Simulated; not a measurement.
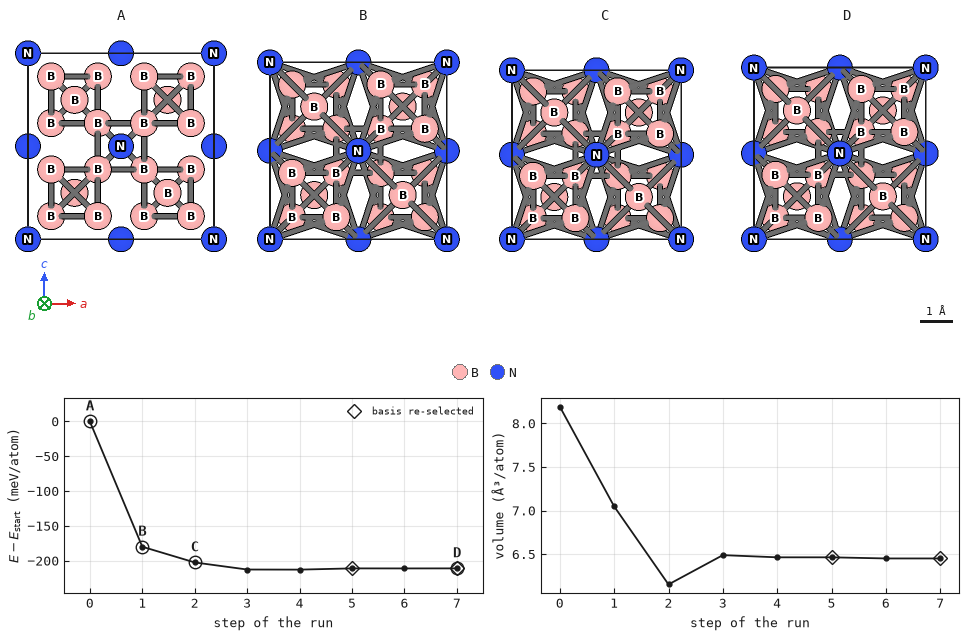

Frames of a relaxation of solid B5N (a generated structure, set up in F-43m) (coarse preliminary run), marked on the history of the run. Style: ball-and-stick. Shown: the conventional cell (4 times the calculation's cell), along the b axis. Lengths and directions refer to the drawn axes.

Theory: DFT PBE, scalar-relativistic, plane waves, PAW. (plane-wave cutoff 420 eV; k-point mesh 6 × 6 × 6; occupations gaussian; smearing width 0.1 eV; no spin polarisation; cell and atoms relaxed; force threshold 0.04 eV/Å; at most 70 steps)

Question: Describe the path.

Answer: After 5 accepted moves (7 points after the start) the energy has fallen by 211 meV per atom. Largest force component: 0.02 eV/Å at the start, under 0.0001 eV/Å at the end. Pressure: −31.17 GPa at the start and 0.00 GPa at the end. At 2 points the geometry stayed and the basis and grid were re-selected for the new cell (energy shift of 1.8 meV per atom at most each time). No atom moves by more than 0.005 Å relative to the cell. The drawn cell changes as follows: a = b = c 5.815 → 5.370 Å (−7.7 %); the volume changes by −21.3 %. Near-neighbour distances that change, for instance: B–N 2.518 → 2.325 Å, B–N 2.411 → 2.227 Å, B–B 2.060 → 1.902 Å. The space group stays F-43m (No. 216). Cost: 12 s on 1 thread of Arm Neoverse V1, on a shared host, peak memory 0.3 GiB. Energy changes below include the shifts from bases selected anew. From step 0 to 1: volume −14.0 %, energy −180 meV per atom. From step 1 to 2: volume −12.7 %, energy −22.5 meV per atom. From step 2 to 7: volume +4.8 %, energy −8.5 meV per atom.

| step | E − E(0), meV/atom | largest force component, eV/Å | pressure, GPa | volume, Å³/atom | note |
| --- | --- | --- | --- | --- | --- |
| 0 | 0.00 | 0.0199 | -31.17 | 8.193 |  |
| 1 | -179.80 | 0.0098 | -15.93 | 7.049 |  |
| 2 | -202.35 | 0.0044 | 11.97 | 6.154 |  |
| 3 | -212.51 | 0.0054 | -0.86 | 6.490 |  |
| 4 | -212.64 | 0.0021 | -0.01 | 6.465 |  |
| 5 | -210.87 | 0.0022 | -0.44 | 6.465 | same geometry, new basis |
| 6 | -210.93 | 0.0001 | 0.01 | 6.452 |  |
| 7 | -210.86 | 0.0000 | 0.00 | 6.452 | same geometry, new basis |
